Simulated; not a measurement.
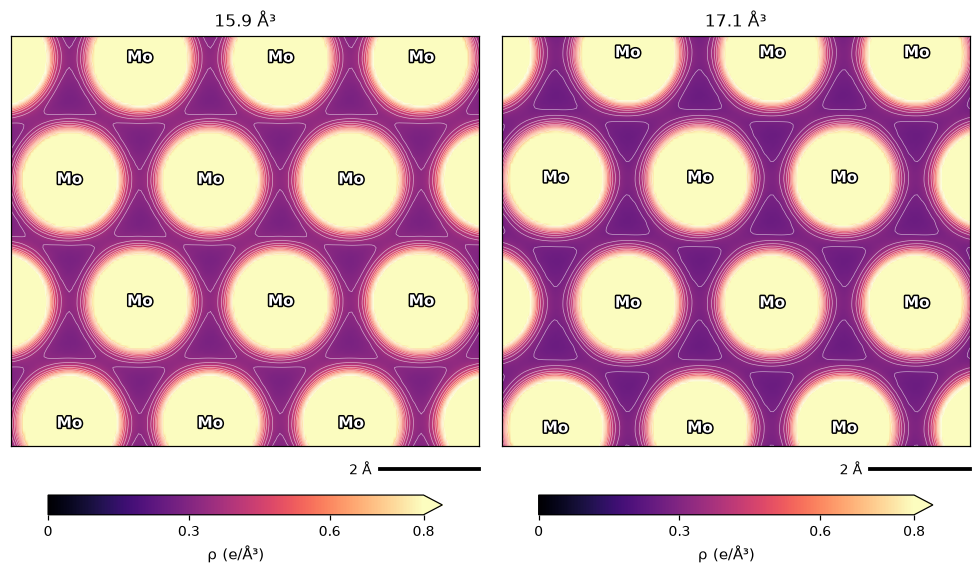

Mo. The valence pseudo-density of cells scaled evenly to different volumes (given per atom above each panel), on the (010) plane of each (indices in the axes of the cell below), at one length scale and on one colour scale.

A generated structure, not necessarily the stable one; computed without spin polarisation.

Computed with DFT, r2SCAN, plane waves (500 eV) with PAW, scalar-relativistic.

In a PAW calculation such maps are meaningful between the atoms, not at the nuclei.

The largest cell:

```cif
data_structure
_symmetry_space_group_name_H-M 'P 1'
_symmetry_Int_Tables_number 1
_cell_length_a 2.8935
_cell_length_b 2.8935
_cell_length_c 2.8935
_cell_angle_alpha 60.000
_cell_angle_beta 60.000
_cell_angle_gamma 60.000
_cell_volume 17.13
loop_
_atom_site_label
_atom_site_type_symbol
_atom_site_fract_x
_atom_site_fract_y
_atom_site_fract_z
_atom_site_occupancy
Mo1 Mo 0.00000 0.00000 0.00000 1
```

| volume (Å³/atom) | Mo–Mo contact in the plane (Å) | ρ at its midpoint (e/Å³) | pressure (GPa) | 
| --- | --- | --- | --- |
| 15.86 | 2.820 | 0.327 | 0.2 | 
| 16.49 | 2.857 | ? | ? | 
| 17.13 | 2.893 | 0.293 | −16.4 | 

**Estimate the missing row, and compare with the calculation.**

Over the known rows ln ρ falls by 1.50 per Å of Mo–Mo distance (the line through the two), which gives 0.309 e/Å³ at 2.857 Å; the calculation gives 0.309 e/Å³. For the pressure, a straight line in volume between the neighbouring rows gives −8.0 GPa; the calculation gives −8.9, lower because pressure rises ever faster on compression.

Time and hardware: 3 timed runs behind this (r2SCAN equation of state) took 6.9 to 7.8 s of wall time each, on one thread of Intel Xeon Platinum 8259CL (Skylake/Cascade Lake). Launch command: `dft run input.yaml --threads 1 --pin off --max-ram 3584MiB --backend cpu --events-out ev --progress --plain --runs-dir out`. The hosts were shared, and the program was a development build.
